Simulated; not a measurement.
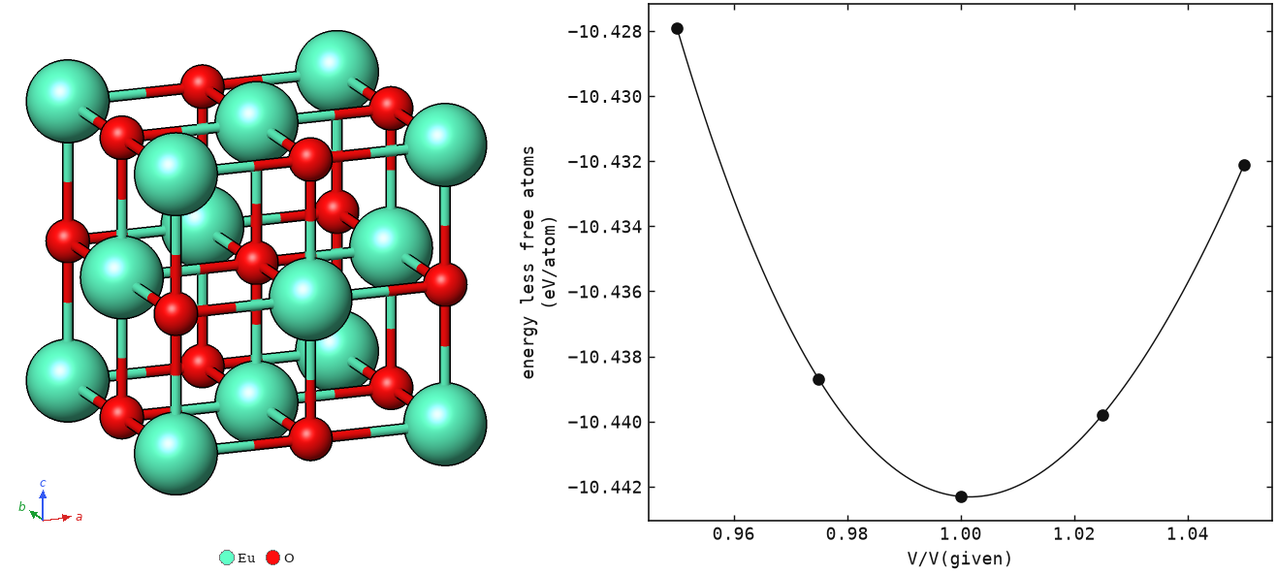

The plot gives the computed energy less free atoms against V/V(given) for EuO, space group Fm-3m (No. 225) (cell built by us, not taken from a database). The conventional cell is drawn beside the plot.

Cell as given: a = 3.579 Å, b = 3.579 Å, c = 3.579 Å, α = 60.00°, β = 60.00°, γ = 60.00°; 2 atoms.

Computed with an electronic-structure code: periodic Kohn-Sham DFT of a crystal at fixed atoms, scaled to the stated factor times the given cell, energy less spherical unpolarised free atoms. Level: PBE, collinear spin. The state reached is ferromagnetic.

- method: all-electron LAPW
- relativity: scalar
- k mesh: 14×14×14
- occupations: Fermi–Dirac
- smearing width: 0.05 eV
- basis error target: 1 (meV/atom)
- nucleus: Gaussian

V(given) is 16.20 Å³/atom.

> What equilibrium volume and bulk modulus follow from the curve?

A third-order Birch–Murnaghan fit gives V0 = 16.23 Å³/atom, B0 = 95.7 GPa and B′ = 5.5.

Keep in mind: no spin-orbit coupling on heavy atoms; open f shell, the state may not be the lowest; semilocal functional can close the gap of open d or f salts.

Run times: 5 timed runs behind this (inputs of 2 atoms) took 69 to 83 s of wall time each (median 72 s), on one thread (processor not recorded). The program was a development build.
